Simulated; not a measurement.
**Band-structure calculation, with input and output: MgS**

The run: band-structure calculation of MgS (R3m, 2 atoms in the cell). Method and program: DFT, PBE, plane waves, PAW, no spin polarisation.

The structure was built on a prototype by a generator. The geometry comes from this level: r2SCAN (a point of a series of strains). It belongs to a series of runs on one base structure; here: epitaxial_111 strain -2.0%. Figures and captions count atoms from 1; the log counts them from 0 in places.

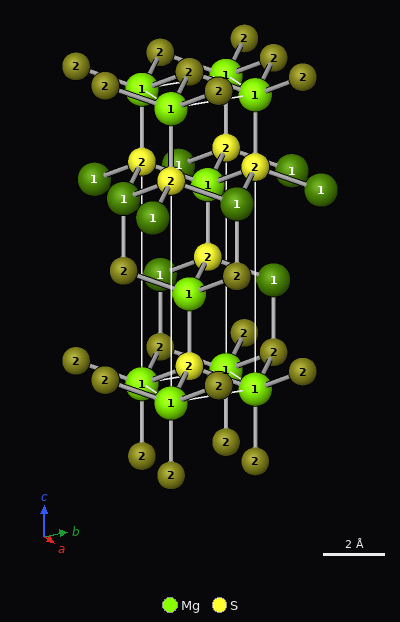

**Figure 1.** The input geometry (ball-and-stick view of the cell 3 times as large as that of the calculation, set on its symmetry axes, seen slightly off an axis; neighbours outside the cell are drawn fainter; atoms are numbered from 1 in the order of the input). An atom can appear more than once, as a periodic image. Near neighbours in the periodic cell (some may lie outside the picture): Mg has 4 S at 2.43 to 2.45 Å; S has 4 Mg at 2.43 to 2.45 Å.

Input file
```yaml
crystal:
  lattice:
    - [0.06685126, 2.8411105644, 2.8411105644]
    - [2.8411105644, 0.06685126, 2.8411105644]
    - [2.8411105644, 2.8411105644, 0.06685126]
  atoms:
    - { symbol: Mg, position: [0.0022259132, 0.0022259132, 0.0022259132] }
    - { symbol: S, position: [0.2477740868, 0.2477740868, 0.2477740868] }
kpoints:
  mp_grid: { grid: [8, 8, 8] }
  band_path:
    path:
      - [0.0, 0.0, 0.0]
      - [-0.5, -0.5, 0.0]
      - [-0.375, -0.375, 0.25]
      - [-0.375, 0.0, 0.375]
      - [0.0, 0.0, 0.5]
      - [-0.5, -0.25, 0.25]
    npoints: 1
hamiltonian:
  xc: pbe
scf:
  occupations: { method: fermi_dirac, width: 0.02 }
  n_extra_bands: 4
output:
  forces: true
  stress: true
  eigenvalues: true
  write_density: true
  write_potential: true
  elf: true
  volumetric_format: npy
```

Run as:
```bash
dft run input.yaml --threads 2 --pin off --max-ram 20275MiB --backend cpu --events-out ev --progress --plain --runs-dir out
```

Output
```
scf.n_extra_bands = 4 over 8 filled bands (N_el = 16.0): the run solves 12 bands
Engine: dft, x86_64-unknown-linux-gnu
Pseudopotentials: kind: paw
Pseudopotential: Mg, paw, valence charge 10, recommended cutoff 420 eV (normal), Mg.paw
Pseudopotential: S, paw, valence charge 6, recommended cutoff 420 eV (normal), S.paw
Functional definition: PBE
  parameter kappa = 0.804
  parameter beta = 0.06672455060314922
  exchange = pbe_x(kappa = kappa, mu = beta*pi^2/3)
  correlation = pbe_c(beta = beta)
Crystal: 2 atoms, lattice volume = 44.248 Å³
Basis set: ecut = 420 eV, 875 PW (Γ), exchange–correlation on 54×54×54 points (8 copies of the dense FFT grid, shifted against one another)
Bands: 12, of which v1, the nominal top of the filled ones, is band 8 counted from 1 (7 counted from 0)
Symmetry: 6 space group operations
Space group: R3m (ITA 160), of the structure as read, at distance tolerance 3.5e-5 Å
k-points: 65 of 512 (time reversal used)
Non-local potential: Mg, projectors of the file, l = 0: 3, l = 1: 2, l = 2: 1
Non-local potential: S, projectors of the file, l = 0: 2, l = 1: 2, l = 2: 2
PAW form: soft (Blöchl's): semilocal exchange-correlation on the pseudo side does not see the compensation charge
PAW one-centre angular grid: Mg, 110 points (default); XC on 64 Gauss nodes
PAW one-centre angular grid: S, 110 points (default); XC on 64 Gauss nodes
Initial density: superposition of atomic densities (neutral atoms: chi_scale 0, normalization atom), corrected by the library's trained network
Initial wavefunctions: pseudopotential atomic-orbital guess
Functional: x = pbe(κ = 0.804, μ = 0.2195149727645171), c = pbe(β = 0.06672455060314922)
SCF iter   1: F=—  HF=-2828.698585 eV  |F-HF|=—  |Δ(HF+E_count)|=         —  Δρ=5.44e-4  dr2=1.24e-4  ethr=1.77e-3  ⟨swp⟩=7.0  Hψ=5199  notcnv=0
preconditioner: auto → none  [insulator: Δε(μ)=3.486 eV  Ē_g=11.252 eV  σ=0.020 eV  W_gap=1.00  n_scr=14 (ndim 8)  ℏωp=15.8 eV  f_vac=0.015  D(μ)=0.00/eV (n_scr^D=0)  ε∞_Penn≈3.0]
SCF iter   2: F=—  HF=-2828.697951 eV  |F-HF|=—  |Δ(HF+E_count)|=   6.34e-4  Δρ=2.96e-4  dr2=4.43e-5  ethr=7.76e-7  ⟨swp⟩=3.1  Hψ=2039  notcnv=0
SCF iter   3: F=—  HF=-2828.697972 eV  |F-HF|=—  |Δ(HF+E_count)|=   2.06e-5  Δρ=1.37e-4  dr2=5.75e-6  ethr=2.77e-7  ⟨swp⟩=2.0  Hψ=980  notcnv=0
SCF iter   4: F=—  HF=-2828.697986 eV  |F-HF|=—  |Δ(HF+E_count)|=   1.40e-5  Δρ=3.26e-5  dr2=3.90e-7  ethr=3.59e-8  ⟨swp⟩=3.0  Hψ=1239  notcnv=0
iter 5 did not close the SCF: its close was put off for the readings that it lacked (scf_convergence_deferred on its scf_iter line)
SCF iter   5: F=-2828.697988 eV  HF=-2828.697988 eV  |F-HF|=4.02e-8  |Δ(HF+E_count)|=   2.00e-6  Δρ=1.34e-5  dr2=8.72e-8  ethr=2.44e-9  ⟨swp⟩=3.0  Hψ=1235  notcnv=0
SCF iter   6: F=-2828.697988 eV  HF=-2828.697988 eV  |F-HF|=2.53e-9  |Δ(HF+E_count)|=   1.45e-8  Δρ=3.11e-6  dr2=4.27e-9  ethr=5.45e-10  ⟨swp⟩=6.1  Hψ=4160  notcnv=0
SCF 1 converged in 6 iterations: F = -2828.697988 eV  dr2 = 4.27e-9
  greatest PAW one-centre occupation: 1.000 electrons in one spin orbital (limit 2), on the Mg atom at site 0 (counted from 0), in its partial waves of l = 0
```

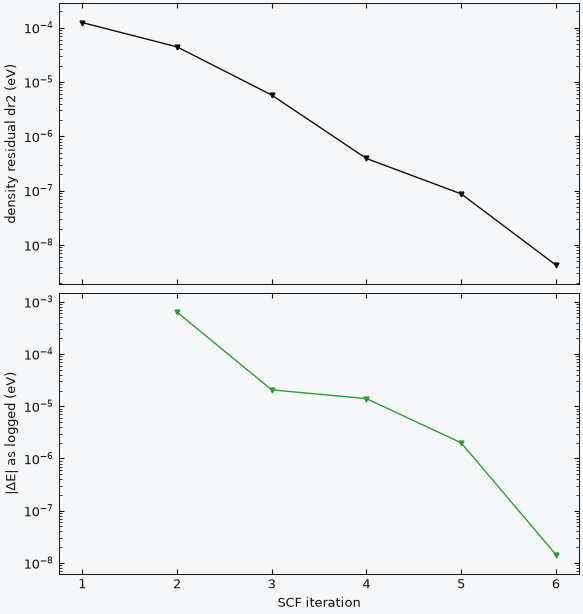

**Figure 2.** Convergence of the self-consistent field: density residual dr2 and size of the energy change against the SCF iteration. The residual falls at every step.

```
NSCF: frozen V_eff on 6 k-points
SCF converged after 6 iterations
Free energy (F): -2828.697988 eV
Harris-Foulkes:  -2828.697988 eV  (|F-HF|=2.53e-9)
Internal energy: -2828.697988 eV  (E = F + TS)
E sigma→0 (E₀):  -2828.697988 eV
Fermi energy:    5.180470 eV
--- Per-component energies (eV) ---
  E_band       = -366.187789
  E_kinetic    = 184.651106
  E_local      = -1872.315031  (includes V_loc(G=0)·N_el)
  E_nonlocal   = 123.639450
  E_hartree    = 678.472117
  E_xc         = -127.345409
  E_vxc        = -126.432516  (∫ρ·V_xc dr)
  E_paw        = -892.659666  (= ΣΔE_a)
  E_vpaw       = -32.674714  (= ΣTr[D̂ρ^β])
  E_aug_tail   = -0.000001  (compensation charges beyond the density's cutoff)
  E_ewald      = -923.140553
  E_smearing   = -0.000000  (= −TS)
  E_closure    = -0.000000  (closes the sum)
  Σ components = -2828.697988   (vs F -2828.697988, Δ=0.00e0)
--- Forces (eV/Å), atoms counted from 1 ---
  atom   1  Mg     0.00461680     0.00461680     0.00461680
  atom   2  S     -0.00462060    -0.00462060    -0.00462060
  max |Σ_I F_I| component: 3.80e-6 eV/Å
--- Stress (GPa, compression-positive) ---
        2.609230      -0.736919      -0.736919
       -0.736919       2.609230      -0.736919
       -0.736919      -0.736919       2.609230
  P = ⅓ Tr σ = 2.6092 GPa (26.092 kbar)
--- Band table (eV; the first three rows and the last of 65) ---
  k-point 0: bands = ["-70.3554", "-37.1114", "-37.1114", "-37.1071", "-8.0045", "3.1991", "3.4241", "3.4241", "6.9149", "11.0523", "11.5035", "11.5035"]
  k-point 1: bands = ["-70.3554", "-37.1118", "-37.1114", "-37.1071", "-7.9097", "2.6955", "3.1786", "3.3614", "7.5697", "11.2041", "11.3525", "11.6819"]
  k-point 2: bands = ["-70.3553", "-37.1128", "-37.1116", "-37.1073", "-7.6634", "1.4924", "3.0594", "3.2203", "8.3904", "11.2700", "11.4052", "11.6502"]
  k-point 64: bands = ["-70.3553", "-37.1117", "-37.1117", "-37.1097", "-7.3362", "0.0692", "3.1358", "3.1358", "8.7134", "11.2015", "11.2015", "12.0172"]
```

File bands.tsv
```
# k_distance	band_0	band_1	band_2	band_3	band_4	band_5	band_6	band_7	band_8	band_9	band_10	band_11
# fermi_ev = 5.180470
# lock_threshold_ev = 1e-6
# [0, 0, 0] at k_distance = 0.000000
# [-0.5, -0.5, 0] at k_distance = 1.119395
# [-0.375, -0.375, 0.25] at k_distance = 1.510506
# [-0.375, 0, 0.375] at k_distance = 2.198659
# [0, 0, 0.5] at k_distance = 2.886812
# [-0.5, -0.25, 0.25] at k_distance = 3.669034
# levels_relative_to = fermi_ev
# free_energy_ev = -2828.697988
# largest_residual_norms_ev = 3.224e-4 5.272e-4 6.330e-4 6.118e-4 1.953e-3 1.130e-3 2.290e-3 6.364e-4 1.197e-3 8.696e-4 1.396e-3 1.203e-3
0.000000	-75.535849	-42.291821	-42.291821	-42.287531	-13.185004	-1.981349	-1.756346	-1.756346	1.734424	5.871835	6.323036	6.323036
1.119395	-75.535718	-42.294537	-42.292901	-42.288888	-12.224484	-4.711793	-2.990682	-2.782382	2.014967	3.855012	9.500780	10.698173
1.510506	-75.535724	-42.294247	-42.292706	-42.289179	-12.249107	-4.383154	-3.800568	-2.568413	3.059568	5.098578	7.875665	8.471965
2.198659	-75.535718	-42.294169	-42.293502	-42.288632	-12.228456	-4.356246	-3.719701	-2.754017	2.923126	5.327819	7.782895	8.385273
2.886812	-75.535745	-42.294777	-42.292381	-42.288057	-12.440388	-5.017767	-2.264472	-2.139340	3.314696	5.635724	5.886889	6.885259
3.669034	-75.535719	-42.294127	-42.293256	-42.288946	-12.215370	-4.173126	-3.722344	-3.190020	3.692439	6.212896	6.351754	6.868988
```

File rho_z.tsv
```
# z_ang	rho[e/angstrom^3]
# format = dft-planar-average/11
# lattice	0.066851260	2.841110564	2.841110564
# lattice	2.841110564	0.066851260	2.841110564
# lattice	2.841110564	2.841110564	0.066851260
# sites	2
# site	12	0.012796936	0.012796936	0.012796936
# site	16	1.424471161	1.424471161	1.424471161
0.000000	1.106779e0
0.148833	1.063082e0
0.297666	8.722822e-1
0.446499	6.431200e-1
0.595332	4.685477e-1
0.744165	3.743943e-1
0.892998	3.344218e-1
1.041832	3.164976e-1
1.190665	3.051202e-1
1.339498	2.938277e-1
1.488331	2.768246e-1
1.637164	2.507468e-1
1.785997	2.169729e-1
1.934830	1.802137e-1
2.083663	1.456624e-1
2.232496	1.166319e-1
2.381329	9.407459e-2
2.530162	7.759769e-2
2.678995	6.648562e-2
2.827829	6.062262e-2
2.976662	6.086971e-2
3.125495	7.094307e-2
3.274328	1.071679e-1
3.423161	2.066729e-1
3.571994	4.053434e-1
3.720827	6.872801e-1
3.869660	9.610112e-1
```

File v_z.tsv
```
# z_ang	v_es[eV]	v_tot[eV]
# format = dft-planar-average/11
# xc	pbe
# density_cutoff_ev	1680
# datasets	Mg=:simpson_from_first_knot:soft	S=:simpson_from_first_knot:soft
# lattice	0.066851260	2.841110564	2.841110564
# lattice	2.841110564	0.066851260	2.841110564
# lattice	2.841110564	2.841110564	0.066851260
# sites	2
# site	12	0.012796936	0.012796936	0.012796936
# site	16	1.424471161	1.424471161	1.424471161
0.000000	-2.704158e0	-1.237674e1
0.148833	-3.447190e0	-1.354492e1
0.297666	-3.758633e0	-1.414009e1
0.446499	-3.539667e0	-1.411427e1
0.595332	-2.865993e0	-1.356132e1
0.744165	-1.999077e0	-1.270709e1
0.892998	-1.181458e0	-1.179802e1
1.041832	-4.706626e-1	-1.088964e1
1.190665	2.320353e-1	-9.878316e0
1.339498	1.058556e0	-8.652311e0
1.488331	2.113422e0	-7.146825e0
1.637164	3.436780e0	-5.368818e0
1.785997	4.900618e0	-3.443936e0
1.934830	6.213547e0	-1.648831e0
2.083663	7.127277e0	-2.515540e-1
2.232496	7.599269e0	6.745770e-1
2.381329	7.743539e0	1.206901e0
2.530162	7.645299e0	1.420261e0
2.678995	7.344320e0	1.328194e0
2.827829	6.878759e0	9.378827e-1
2.976662	6.269559e0	3.163922e-1
3.125495	5.463039e0	-6.429159e-1
3.274328	4.363331e0	-2.166197e0
3.423161	2.946060e0	-4.204939e0
3.571994	1.329205e0	-6.501433e0
3.720827	-2.671981e-1	-8.780117e0
3.869660	-1.635243e0	-1.077133e1
```

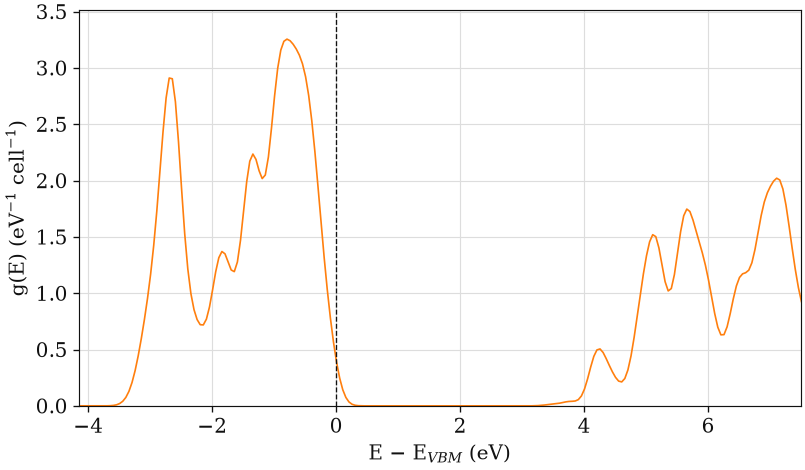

**Figure 3.** Density of states (the curve is built from the levels of the k mesh with Gaussians 0.3 eV wide, which also blur the band edges), with energies from the valence-band top. There is a gap of 3.49 eV on the k-point mesh. Small ripples come from the finite k-point mesh.

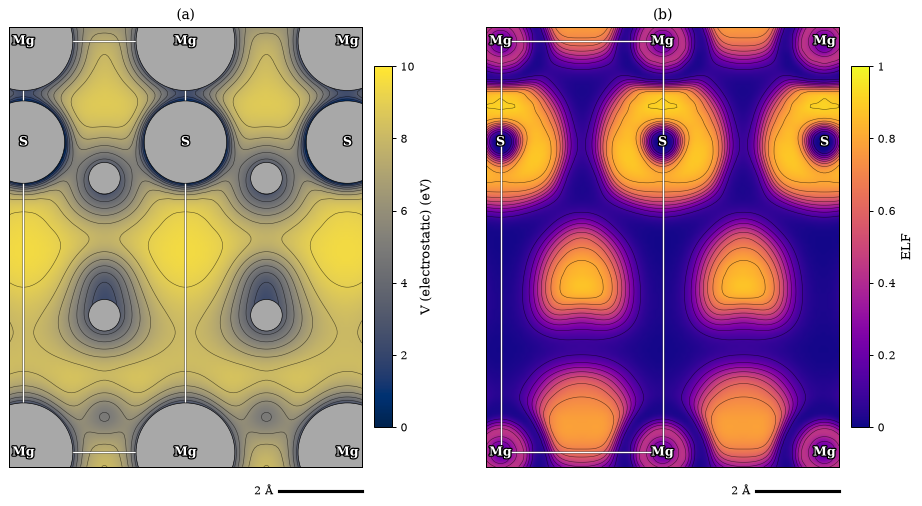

**Figure 4.** (a) electrostatic potential (local pseudopotential plus Hartree) felt by an electron; (b) ELF on the (100) plane of the conventional cell. Grey discs, where drawn, cover atomic cores. The section cuts through Mg and S sites. Mg–S (2.45 Å): the ELF is about 0.80 at the midpoint. Outside the cores the potential energy rises away from the atoms and is highest about 2.3 Å from the nearest atoms; outside the discs it spans about 9 eV, and its zero is arbitrary. The plotted fields are those of the smooth pseudo-waves, so they aren't physical inside the PAW spheres.

Key numbers

```csv
quantity,value
outcome,converged
space group (tolerance 0.01 Å),R3m (160)
electrons treated,16
free energy,−2828.6980 eV
Fermi energy,5.180 eV
gap on the k-point mesh,3.49 eV
pressure,2.61 GPa
largest force (length of the vector),0.008 eV/Å
hardware,"2 threads of AMD EPYC (Zen 3), 288 GiB of memory available, shared host"
wall time,1.5 s (CPU time 2.7 s)
peak memory,0.53 GiB
```
